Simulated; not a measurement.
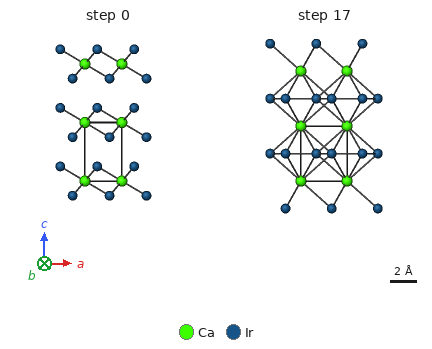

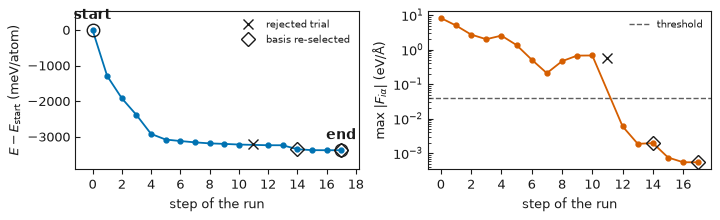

First and last geometry of a relaxation of a crystal of CaIr₂ (a generated structure, set up in P-3m1) (coarse preliminary run), with the history of the run. A ball-and-stick model of the cell of the calculation, repeated 1 × 1 × 2 with one cell outlined, seen along the b axis.

The calculation used DFT PBE, scalar-relativistic, plane waves, PAW.

Input file:
```yaml
crystal:
  lattice:
    - [3.36708442, 0.0, 0.0]
    - [-1.68354221, 2.91598064, 0.0]
    - [0.0, 0.0, 4.61938728]
  atoms:
    - { symbol: Ca, position: [0.0, 0.0, 0.0] }
    - { symbol: Ir, position: [0.33333333, 0.66666667, 0.25] }
    - { symbol: Ir, position: [0.66666667, 0.33333333, 0.75] }
basis:
  ecutwfc: 420
kpoints:
  mp_grid: { grid: [6, 6, 4] }
hamiltonian:
  xc: pbe
scf:
  occupations: { method: gaussian, width: 0.1 }
  lower_state_search: "off"
output:
  forces: true
  stress: true
  eigenvalues: true
relax:
  adjacent_minimum: "off"
  f_tol: 0.04
  max_steps: 70
  cell: { stress_tol: 0.4 }
```

Run as
```bash
dft run input.yaml --threads 1 --pin off --max-ram 2560MiB --backend cpu --events-out ev --progress --plain --runs-dir out
```

**Did the run converge, and what did it change?**

It converged. The largest moves relative to the cell, 1.08 Å, are those of Ir2 and Ir3. Ir2 goes along +c. Ca stays in place. Cell: a = b 3.367 → 4.206 Å (+24.9 %), c 4.619 → 4.338 Å (−6.1 %). Volume +46.5 %. Among the contacts that change: Ca1–Ir2 2.261 → 3.256 Å, Ca1–Ca1 3.367 → 4.206 Å, Ca1–Ir2 (another image) 3.973 → 3.256 Å, Ir2–Ir3 3.019 → 2.428 Å. New near contacts form: Ca1–Ir2 (3.97 → 3.26 Å), Ca1–Ir3 (3.97 → 3.26 Å), Ir2–Ir3 (3.02 → 2.43 Å). Among the angles between lasting bonds that change: Ir2–Ca1–Ir3 83.8° → 99.5°, Ca1–Ir2–Ca1 96.2° → 80.5°, Ir2–Ca1–Ir2 96.2° → 80.5°. The space group (tolerance 0.01 Å) goes from P-3m1 (No. 164) to P6/mmm (No. 191). After 14 accepted moves (17 points after the start) the energy has fallen by 3377 meV per atom. Largest force component: 8.3 eV/Å at the start, 0.00055 eV/Å at the end. The pressure goes from 64.64 to 0.02 GPa. The line search rejected the trial step at point 11 of the run, counted from 0. At 2 points the geometry stayed and the basis and grid were re-selected for the new cell (energy shift of 111 meV per atom at most each time). Cost: 34 s on 1 thread of Arm Neoverse V2, with other jobs on the host, peak memory 0.34 GiB.
